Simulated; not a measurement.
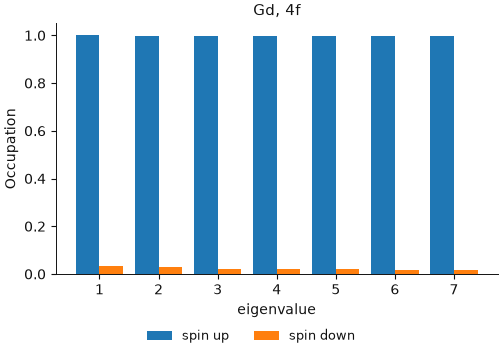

Eigenvalues of the local occupation matrix of the f shell (Löwdin-orthogonalised atomic projectors).

Calculation on GdCo5, space group P6/mmm, 6 atoms in the cell.

DFT PBE, scalar-relativistic, plane waves, PAW, spin-polarised, 9×9×8 k mesh, 420 eV cutoff, Gaussian smearing of 0.05 eV.

**How many states of the shell are filled, counting eigenvalues over 0.6?**

Counting eigenvalues over 0.6 as filled, Gd has 7 filled f states (f⁷), 7 up and 0 down; the eigenvalues sum to 7.2. The small eigenvalues come from mixing with neighbours' orbitals.

The run may have settled in a state above the lowest, so this need not be the ground state. Spin-orbit coupling is left out, which matters for Gd. Open shells can settle in several states, and this one need not be the lowest.

Time and hardware: the PBE cell relaxation behind this (6 atoms in its input) took 56 s on 8 threads of Arm Neoverse V2, with a peak memory of 0.97 GiB. The host was shared, and the program was a development build.
